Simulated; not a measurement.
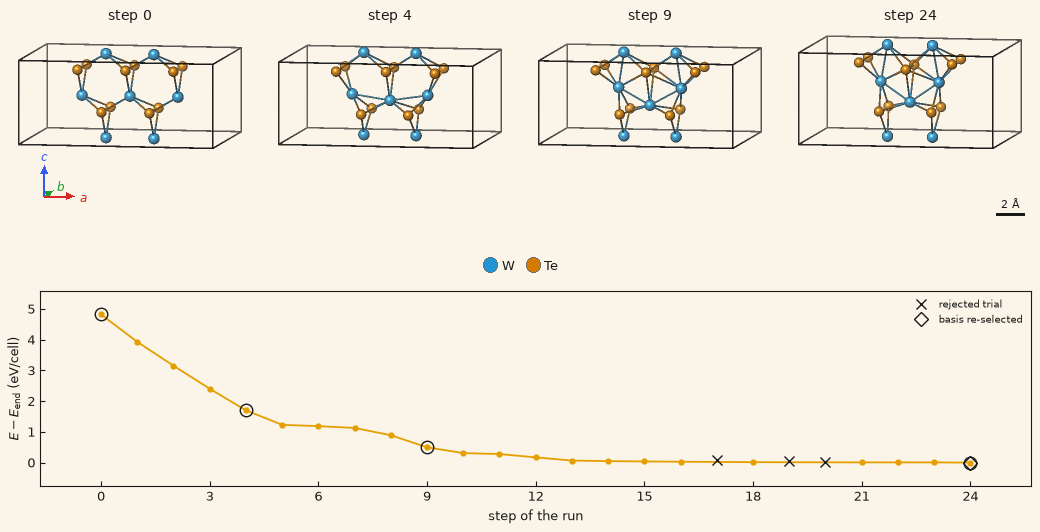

Frames of a relaxation of a wire of composition Te$_{2}$W, marked on the history of the run. The picture is a ball-and-stick view of the cell of the calculation, with the vacuum cut short (origin shifted), seen slightly off an axis.

Case: armchair ribbon, 5 formula units a period.

Level of theory: DFT PBE, scalar-relativistic, plane waves, PAW. Set-up: plane-wave cutoff 420 eV; k-point mesh 1 × 1 × 6; occupations gaussian; smearing width 0.05 eV; no spin polarisation; cell relaxed at fixed a, b, alpha, beta, gamma; force threshold 0.02 eV/Å; at most 45 steps.

Q: Describe the path.

A: Over 20 accepted moves (24 points after the start) the energy falls by 4.820 eV per cell of the calculation. The largest force component goes from 2.1 to 0.012 eV/Å. The line search rejected the trial steps at points 17, 19, 20 of the run, counted from 0. At 1 point the geometry stayed and the basis and grid were re-selected for the new cell (energy shift of 7.5 meV per cell of the calculation at most each time). The largest moves relative to the centre of the atoms, 1.60 Å, are those of W atoms. Largest moves by element: W 1.60 Å, Te 0.42 Å. Along the periodic axis the drawn cell goes c 6.163 → 6.722 Å (+9.1 %). Among the contacts that change: Te–W 4.491 → 2.933 Å, W–W 3.558 → 2.618 Å, W–W 3.558 → 2.734 Å, Te–Te 3.558 → 4.125 Å. New near contacts form, among them: Te–W (4.49 → 2.93 Å), W–W (3.56 → 2.62 Å), W–W (3.56 → 2.73 Å). Bond angles that change, for instance: W–Te–W 81.0° → 56.4°, Te–W–Te 136.0° → 158.1°, W–Te–W 81.0° → 60.1°. Cost: 17 min on 4 threads of Arm Neoverse V1, with other jobs on the host, peak memory 3.1 GiB. Energy changes below include the shifts from bases selected anew. From step 0 to 4: W atoms move most (0.78 Å), energy −3.119 eV per cell of the calculation. From step 4 to 9: W atoms move most (0.65 Å), energy −1.204 eV per cell of the calculation. From step 9 to 24: W and Te atoms move most (0.27 Å), energy −0.497 eV per cell of the calculation.

```tsv
step	E − E(0), meV/atom	largest force component, eV/Å	note
0	0.00	2.0565	
1	-59.41	0.8166	
2	-111.09	0.9945	
3	-161.06	1.1582	
4	-207.91	1.2444	
5	-239.38	0.5153	
6	-242.17	1.1942	
7	-246.16	0.9215	
8	-261.89	0.6916	
9	-288.16	0.7514	
10	-300.64	1.3444	
11	-302.77	1.1562	
12	-309.90	0.4416	
13	-316.84	0.2455	
14	-318.08	0.1302	
15	-318.76	0.0625	
16	-319.40	0.1457	
17	-314.90	0.3628	rejected
18	-320.34	0.1346	
19	-318.28	0.1970	rejected
20	-320.21	0.1598	rejected
21	-320.81	0.0243	
22	-320.82	0.0212	
23	-320.83	0.0120	
24	-321.33	0.0122	same geometry, new basis
```
